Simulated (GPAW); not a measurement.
# MnRh (F-43m) in GPAW: convergence with plane-wave cutoff (eV)

Aim: find how far plane-wave cutoff (eV) must go before the results for MnRh settle, at PBE. This setting moves, with any that are tied to it; all else stays.

Everything below comes from runs of GPAW 26.7.0. Logs are shortened: lines on timing, memory, paths and dates and some standing lists are left out, and cuts for length are marked. The log counts tension as positive stress, the text compression.

## 1. Starting point

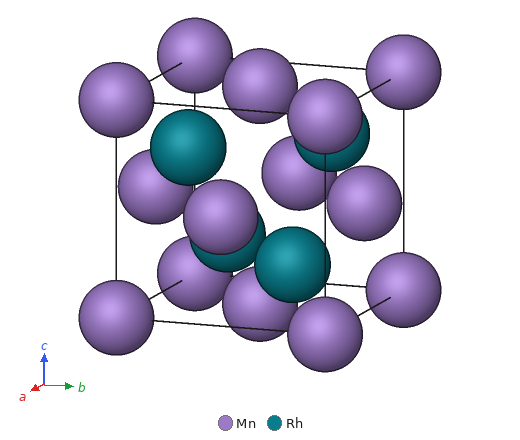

The structure, seen slightly off an axis (manganese light purple, rhodium blue).

The cell was built by a generator and needn't be a form met in nature.

## 2. With plane-wave cutoff (eV) 200

run.py reads:

```python
from ase import Atoms
from ase.dft.bandgap import bandgap
from ase.io import write
from ase.units import GPa
from gpaw import GPAW, PW

atoms = Atoms(['Mn', 'Rh'],
              cell=[[0.0, 2.25207231, 2.25207231],
                    [2.25207231, 0.0, 2.25207231],
                    [2.25207231, 2.25207231, 0.0]],
              scaled_positions=[[0.0, 0.0, 0.0],
                                [0.75, 0.75, 0.75]],
              pbc=True)
atoms.set_initial_magnetic_moments([4.0, 0.6])

calc = GPAW(mode=PW(200),
            xc='PBE',
            kpts={'size': (8, 8, 8), 'gamma': True},
            occupations={'name': 'fermi-dirac', 'width': 0.05},
            nbands=28,
            convergence={'density': 1e-05, 'energy': 1e-05},
            maxiter=100,
            txt='gpaw.txt')
atoms.calc = calc
energy = atoms.get_potential_energy()
forces = atoms.get_forces()
stress = atoms.get_stress()
calc.write('gs.gpw')
write('result.traj', atoms)
print(f'Energy: {energy:.6f} eV')
print('Forces (eV/A):')
print(forces.round(4))
print('Stress (GPa):', (stress / GPa).round(3))
print('Moments:', calc.get_magnetic_moments().round(3))
print('Fermi level:', round(calc.get_fermi_level(), 4), 'eV')
print(f'Gap: {bandgap(calc)[0]:.4f} eV, direct: {bandgap(calc, direct=True)[0]:.4f} eV')
```

Potentials or basis: GPAW PAW data sets (gpaw-data 1.2.1), pw.

On the command line:

```bash
> OMP_NUM_THREADS=1 python run.py
```

gpaw.txt:

```text
__  _  _
 | _ |_)|_||  |
 |__||  | ||/\| - 26.7.0

Input parameters:
  mode=PW(ecut=200.0),
  convergence={'density': 1e-05, 'energy': 1e-05},
  kpts=MonkhorstPack(size=(8, 8, 8), gamma=True),
  maxiter=100,
  nbands=28,
  occupations=Occupations(name='fermi-dirac', width=0.05),
  xc=XC(name='PBE')

Diagonalizing LCAO Hamiltonian
Converting LCAO to pw mode

                  Rh

       Mn

Atoms  # Å, Bohr magnetons
|   | symbol |        x |        y |        z |    initial magnetic moments |
|---|--------|----------|----------|----------|-----------------------------|
| 0 |     Mn | 0.000000 | 0.000000 | 0.000000 | ( 0.0000,  0.0000,  4.0000) |
| 1 |     Rh | 3.378108 | 3.378108 | 3.378108 | ( 0.0000,  0.0000,  0.6000) |

Unit cell  # Å
| periodic |        x |        y |        z |  lengths |    angles |
|----------|----------|----------|----------|----------|-----------|
|      yes | 0.000000 | 2.252072 | 2.252072 | 3.184911 | 60.000000 |
|      yes | 2.252072 | 0.000000 | 2.252072 | 3.184911 | 60.000000 |
|      yes | 2.252072 | 2.252072 | 0.000000 | 3.184911 | 60.000000 |

Number of symmetries: 24
Symmetry operations  # r_c * U_cc + t_c -> r_c
|    | kind |            matrix            |
|----|------|------------------------------|
|  0 |  E   |  1, 0, 0,  0, 1, 0,  0, 0, 1 |
|  1 |  σ   |  1, 0, 0,  0, 0, 1,  0, 1, 0 |
|  2 |  σ   |  1, 0,-1,  0, 1,-1,  0, 0,-1 |
|  3 |  C3  |  1, 0,-1,  0, 0,-1,  0, 1,-1 |
|  4 |  C3  |  1,-1, 0,  0,-1, 1,  0,-1, 0 |
|  5 |  σ   |  1,-1, 0,  0,-1, 0,  0,-1, 1 |
|  6 |  σ   |  0, 1, 0,  1, 0, 0,  0, 0, 1 |
|  7 |  C3  |  0, 1, 0,  0, 0, 1,  1, 0, 0 |
|  8 |  C2  |  0, 1,-1,  1, 0,-1,  0, 0,-1 |
|  9 |  S4  |  0, 1,-1,  0, 0,-1,  1, 0,-1 |
| 10 |  C3  |  0, 0, 1,  1, 0, 0,  0, 1, 0 |
| 11 |  σ   |  0, 0, 1,  0, 1, 0,  1, 0, 0 |
| 12 |  S4  |  0, 0,-1,  1, 0,-1,  0, 1,-1 |
| 13 |  C3  |  0, 0,-1,  0, 1,-1,  1, 0,-1 |
| 14 |  S4  |  0,-1, 1,  1,-1, 0,  0,-1, 0 |
| 15 |  C2  |  0,-1, 1,  0,-1, 0,  1,-1, 0 |
| 16 |  C3  |  0,-1, 0,  1,-1, 0,  0,-1, 1 |
| 17 |  S4  |  0,-1, 0,  0,-1, 1,  1,-1, 0 |
| 18 |  S4  | -1, 1, 0, -1, 0, 1, -1, 0, 0 |
| 19 |  C3  | -1, 1, 0, -1, 0, 0, -1, 0, 1 |
| 20 |  C3  | -1, 0, 1, -1, 1, 0, -1, 0, 0 |
| 21 |  S4  | -1, 0, 1, -1, 0, 0, -1, 1, 0 |
| 22 |  σ   | -1, 0, 0, -1, 1, 0, -1, 0, 1 |
| 23 |  C2  | -1, 0, 0, -1, 0, 1, -1, 1, 0 |

BZ-sampling:
  Number of BZ points: 512
  Number of IBZ points: 29

  Monkhorst-Pack size: [8, 8, 8]
  Monkhorst-Pack shift: [0.0625, 0.0625, 0.0625]

K-points  # in reciprocal-cell coordinates
|     |                                coordinates |     weight |
|-----|--------------------------------------------|------------|
|   0 | (  0.00000000,   0.00000000,   0.00000000) | 0.00195312 |
|   1 | (  0.12500000,   0.12500000,   0.00000000) | 0.01171875 |
|   2 | (  0.12500000,   0.12500000,   0.12500000) | 0.01562500 |
|   3 | (  0.25000000,   0.12500000,   0.12500000) | 0.02343750 |
|   4 | (  0.25000000,   0.25000000,   0.00000000) | 0.01171875 |
|   5 | (  0.25000000,   0.25000000,   0.12500000) | 0.04687500 |
|   6 | (  0.25000000,   0.25000000,   0.25000000) | 0.01562500 |
|   7 | (  0.37500000,   0.25000000,  -0.37500000) | 0.04687500 |
|   8 | (  0.37500000,   0.25000000,   0.12500000) | 0.04687500 |
|   9 | (  0.37500000,   0.25000000,   0.25000000) | 0.04687500 |
| ... |                                            |            |
|  28 | (  0.50000000,   0.50000000,   0.50000000) | 0.00781250 |

Plane wave coefficients: 156
Cutoff: 200.0 eV

Spin-components: 2 (collinear spins)
Bands:           28
Projectors:      12
Spin-degeneracy: 1
Datatype:        complex128

Parallelization:
  kpt:    1
  domain: 1
  band:   1

Density:
  Valence electrons: 30.0
  Components: 2
  Grid points: [12 12 12]
  Charge: 0.0  # |e|

Potential:
  Grid points: [12 12 12]

species:
  Mn:
    name:    Manganese
    Z:       25.0
    valence: 15
    core:    10
    charge:  0.0  # [|e|]
    compensation charges:
      type: gauss
      rc: 0.38  # [Å]
      lmax: 2
    cutoffs:
      filter: 2.14  # [Å]
      core: 0.86  # [Å]
    projectors
    | kind |    occ | energy [eV] | rcut [Å] |
    |------|--------|-------------|----------|
    |   3s |  2.000 |     -85.859 |    1.275 |
    |   4s |  2.000 |      -5.106 |    1.275 |
    |   3p |  6.000 |     -54.597 |    1.281 |
    |   4p |  0.000 |      -1.371 |    1.281 |
    |   3d |  5.000 |      -6.771 |    1.138 |
    |    d |        |      20.441 |    1.138 |

    Using partial waves for Mn as LCAO basis

  Rh:
    name:    Rhodium
    Z:       45.0
    valence: 15
    core:    30
    charge:  0.0  # [|e|]
    compensation charges:
      type: gauss
      rc: 0.38  # [Å]
      lmax: 2
    cutoffs:
      filter: 2.48  # [Å]
      core: 2.35  # [Å]
    projectors
    | kind |    occ | energy [eV] | rcut [Å] |
    |------|--------|-------------|----------|
    |   5s |  1.000 |      -4.297 |    1.270 |
    |   4p |  6.000 |     -50.429 |    1.381 |
    |   5p |  0.000 |      -0.852 |    1.381 |
    |   4d |  8.000 |      -5.942 |    1.244 |
    |    s |        |      22.915 |    1.270 |
    |    d |        |      21.270 |    1.244 |

    Using partial waves for Rh as LCAO basis

Reference energy: -161648.735073  # eV

eigensolver:
  PPCG
  Converge bands: occupied
  niter=2

density mixing:
  MSR1-Mixer
  Pratt-step length: 0.05
  Maximum mixing coefficient: 0.75
  Old densities: 10
  SVD Regularization: 0.005
  Good broyden scale: 1.0
  Trust region scale: 1.0
  Backstep threshold: 4.0
  History deletion threshold: 6.0
  Fourier metric: weight=20.0, sigma=0.015

occupation numbers:
  Fermi-Dirac:
    width: 0.0500  # eV

poisson solver:
  ecut: 1600.0  # eV

xc functional:
  name: PBE with 2 nearest neighbor stencil

convergence criteria:
- Maximum integral of absolute [dens]ity change: 1e-05 electrons / valence electron
- Maximum [total energy] change in last 3 cyles: 1e-05 eV / valence electron
- Maximum integral of absolute [eigenst]ate change: 4e-08 eV^2 / valence electron
maximum number of iterations: 100

SCF iterations
|iter     | |      energy | eigst |  dens |  magmom |
|---------|-|-------------|-------|-------|---------|
|iter:   1| |   -7.406583 | -0.51 |       |  +4.6032|
|iter:   2| |   -7.241348 | -3.45 | -0.80 |  +4.4491|
|iter:   3| |   -7.909963 | -3.06 | -0.86 |  +3.1663|
|iter:   4| |   -8.699742 | -2.41 | -0.97 |  +1.4263|
|iter:   5| |   -8.468970 | -3.00 | -1.27 |  +0.7053|
|iter:   6| |   -8.557210 | -3.88 | -1.62 |  +0.1643|
|iter:   7| |   -8.555513 | -3.55 | -1.79 |  -0.4601|
|iter:   8| |   -8.579815 | -4.38 | -1.86 |  -0.0289|
|iter:   9| |   -8.580021 | -5.48 | -2.73 |  +0.0085|
|iter:  10| |   -8.580088c| -6.72 | -3.31 |  -0.0044|
|iter:  11| |   -8.580097c| -7.20 | -3.75 |  +0.0035|
|iter:  12| |   -8.580099c| -8.52c| -3.89 |  +0.0013|
|iter:  13| |   -8.580100c| -7.58c| -4.37 |  +0.0000|
|iter:  14| |   -8.580100c| -9.17c| -5.69c|  -0.0000|

Converged in 14 steps
Energy contributions relative to reference atoms: (reference = -161648.735073)

Energy contributions:
  Kinetic:         101.276934
  Coulomb:         -83.411654
  Zero:              0.435306
  External:          0.000000
  Xc:              -26.877947
  Entropy:          -0.005477
  Spinorbit:         0.000000
  ----------------------------
  Free energy:      -8.582838
  Extrapolated:     -8.580100

dipole moment: (-5.415960, -5.415960, -5.415960)  # |e|*Ang

Total magnetic moment: (0.000000, 0.000000, -0.000005)

Local magnetic moments
|        x |        y |         z |
|----------|----------|-----------|
| 0.000000 | 0.000000 | -0.000002 |  # Mn   0
| 0.000000 | 0.000000 |  0.000004 |  # Rh   1

Fermi level: 13.280
Eigenvalues  # (at kpt = [0.000, 0.000, 0.000])
| band index |      eig [eV] | occ [0-1] |      eig [eV] | occ [0-1] |
|------------|---------------|-----------|---------------|-----------|
|          0 |       -66.034 |     1.000 |       -66.034 |     1.000 |
|        ... |               |           |               |           |
|          8 |         6.953 |     1.000 |         6.953 |     1.000 |
|          9 |         6.953 |     1.000 |         6.953 |     1.000 |
|         10 |         8.025 |     1.000 |         8.025 |     1.000 |
|         11 |         8.025 |     1.000 |         8.025 |     1.000 |
|         12 |         8.025 |     1.000 |         8.025 |     1.000 |
|         13 |        12.792 |     1.000 |        12.792 |     1.000 |
[... 8 lines left out ...]
|         22 |        33.529 |     0.000 |        33.529 |     0.000 |
|         23 |        33.533 |     0.000 |        33.533 |     0.000 |
|        ... |               |           |               |           |
|         27 |        39.591 |     0.000 |        39.591 |     0.000 |

No gap
No difference between direct/indirect transitions

Forces  # eV/Ang
|       x |        y |        z |
|---------|----------|----------|
| 0.00000 |  0.00000 |  0.00000 |  # Mn   0
| 0.00000 | -0.00000 | -0.00000 |  # Rh   1

Stress tensor  # eV/Ang^3
|         x |         y |         z |
|-----------|-----------|-----------|
| -0.884993 | -0.000000 |  0.000000 |
| -0.000000 | -0.884993 |  0.000000 |
|  0.000000 |  0.000000 | -0.884993 |

# Writing to gs.gpw (mode='')
```

It took 15 s on 1 thread of Arm Neoverse V1, shared host; peak memory 0.13 GiB.

Results:

* Free energy: -8.5828 eV
* Pressure: 141.8 GPa
* Band gap on the k mesh: none (metal or under the smearing width)
* Net moment: 0.00 μB per cell

## 3. With plane-wave cutoff (eV) 250

run.py, as its differences from that of step 2:

```diff
@@ -15,3 +15,3 @@
 
-calc = GPAW(mode=PW(200),
+calc = GPAW(mode=PW(250),
             xc='PBE',
```

Potentials or basis: GPAW PAW data sets (gpaw-data 1.2.1), pw.

On the command line:

```bash
> OMP_NUM_THREADS=1 python run.py
```

It took 16 s on 1 thread of Arm Neoverse V1, shared host; peak memory 0.13 GiB.

What came out:

```yaml
Free_energy: -9.4487 eV
Pressure: 162.6 GPa
Band_gap_on_the_k_mesh: none (metal or under the smearing width)
Net_moment: 0.00 μB per cell
```

## 4. With plane-wave cutoff (eV) 300

run.py, as its differences from that of step 3:

```diff
@@ -15,3 +15,3 @@
 
-calc = GPAW(mode=PW(250),
+calc = GPAW(mode=PW(300),
             xc='PBE',
```

On the command line:

```bash
> OMP_NUM_THREADS=1 python run.py
```

It took 20 s on 1 thread of Arm Neoverse V1, shared host; peak memory 0.14 GiB.

What came out:

| Property | Result |
| --- | --- |
| Free energy | -9.8419 eV |
| Pressure | 164.4 GPa |
| Band gap on the k mesh | none (metal or under the smearing width) |
| Net moment | 0.00 μB per cell |

## 5. With plane-wave cutoff (eV) 350

run.py, as its differences from that of step 4:

```diff
@@ -15,3 +15,3 @@
 
-calc = GPAW(mode=PW(300),
+calc = GPAW(mode=PW(350),
             xc='PBE',
```

On the command line:

```bash
> OMP_NUM_THREADS=1 python run.py
```

Run time: 21 s. Hardware: 1 thread of Arm Neoverse V1, shared host; peak memory 0.14 GiB.

Results:

- Free energy: -10.0696 eV
- Pressure: 166.7 GPa
- Band gap on the k mesh: none (metal or under the smearing width)
- Net moment: 0.00 μB per cell

## 6. With plane-wave cutoff (eV) 400

run.py, as its differences from that of step 5:

```diff
@@ -15,3 +15,3 @@
 
-calc = GPAW(mode=PW(350),
+calc = GPAW(mode=PW(400),
             xc='PBE',
```

Potentials or basis: GPAW PAW data sets (gpaw-data 1.2.1), pw.

On the command line:

```bash
> OMP_NUM_THREADS=1 python run.py
```

It took 24 s on 1 thread of Arm Neoverse V1, shared host; peak memory 0.14 GiB.

Results:

- Free energy: -10.1766 eV
- Pressure: 169.2 GPa
- Band gap on the k mesh: none (metal or under the smearing width)
- Net moment: 0.00 μB per cell

## 7. With plane-wave cutoff (eV) 500

run.py, as its differences from that of step 6:

```diff
@@ -15,3 +15,3 @@
 
-calc = GPAW(mode=PW(400),
+calc = GPAW(mode=PW(500),
             xc='PBE',
```

On the command line:

```bash
> OMP_NUM_THREADS=1 python run.py
```

Run time: 41 s. Hardware: 1 thread of Arm Neoverse V1, shared host; peak memory 0.16 GiB.

The run converged. Its results:

| Property | Result |
| --- | --- |
| Free energy | -10.2263 eV |
| Pressure | 171.2 GPa |
| Band gap on the k mesh | none (metal or under the smearing width) |
| Net moment | 0.00 μB per cell |

## 8. With plane-wave cutoff (eV) 600

run.py, as its differences from that of step 7:

```diff
@@ -15,3 +15,3 @@
 
-calc = GPAW(mode=PW(500),
+calc = GPAW(mode=PW(600),
             xc='PBE',
```

On the command line:

```bash
> OMP_NUM_THREADS=1 python run.py
```

Wall time 44 s (1 thread of Arm Neoverse V1, shared host); peak memory 0.17 GiB.

The run converged. Its results:

- Free energy: -10.2295 eV
- Pressure: 171.4 GPa
- Band gap on the k mesh: none (metal or under the smearing width)
- Net moment: 0.00 μB per cell

## 9. With plane-wave cutoff (eV) 800

run.py, as its differences from that of step 8:

```diff
@@ -15,3 +15,3 @@
 
-calc = GPAW(mode=PW(600),
+calc = GPAW(mode=PW(800),
             xc='PBE',
```

Potentials or basis: GPAW PAW data sets (gpaw-data 1.2.1), pw.

On the command line:

```bash
> OMP_NUM_THREADS=1 python run.py
```

Run time: 65 s. Hardware: 1 thread of Arm Neoverse V1, shared host; peak memory 0.19 GiB.

It converged, with:

* Free energy: -10.2301 eV
* Pressure: 171.4 GPa
* Band gap on the k mesh: none (metal or under the smearing width)
* Net moment: 0.00 μB per cell

## 10. With plane-wave cutoff (eV) 1000

run.py, as its differences from that of step 9:

```diff
@@ -15,3 +15,3 @@
 
-calc = GPAW(mode=PW(800),
+calc = GPAW(mode=PW(1000),
             xc='PBE',
```

On the command line:

```bash
> OMP_NUM_THREADS=1 python run.py
```

Wall time 81 s (1 thread of Arm Neoverse V1, shared host); peak memory 0.22 GiB.

The run converged. Its results:

```yaml
Free_energy: -10.2302 eV
Pressure: 171.4 GPa
Band_gap_on_the_k_mesh: none (metal or under the smearing width)
Net_moment: 0.00 μB per cell
```

## 11. Summary

| plane-wave cutoff (eV) | energy less the tightest run, at zero smearing (meV/atom) | pressure (GPa) | SCF cycles | CPU time (s) | peak memory (GiB) |
| --- | --- | --- | --- | --- | --- |
| 200 | 823.67 | 141.79 | 14 | 15 | 0.13 |
| 250 | 390.73 | 162.61 | 14 | 16 | 0.13 |
| 300 | 194.12 | 164.35 | 14 | 20 | 0.14 |
| 350 | 80.30 | 166.73 | 14 | 21 | 0.14 |
| 400 | 26.80 | 169.17 | 14 | 24 | 0.14 |
| 500 | 1.94 | 171.22 | 14 | 41 | 0.16 |
| 600 | 0.35 | 171.42 | 14 | 44 | 0.17 |
| 800 | 0.06 | 171.43 | 14 | 65 | 0.19 |
| 1000 | 0.00 | 171.44 | 14 | 81 | 0.22 |

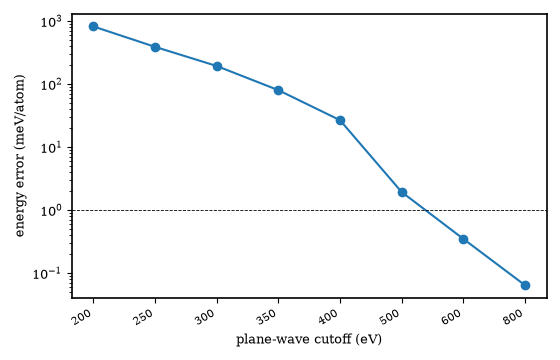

Size of the energy error against the tightest run, which is left out; errors under 0.01 meV/atom are drawn at 0.01, and the dashed line marks 1 meV/atom.

Against the tightest run, the energy stays within 1 meV/atom from 600 on; the pressure stays within 0.1 GPa from 600 on. The tightest run that finished is the yardstick and may itself not be fully converged.

Caveats: the starting moments collapsed, and a magnetic state may lie lower; a pressure of tens of GPa on the cell as given is suspect, and the run, the potentials or the cell itself is likely at fault.
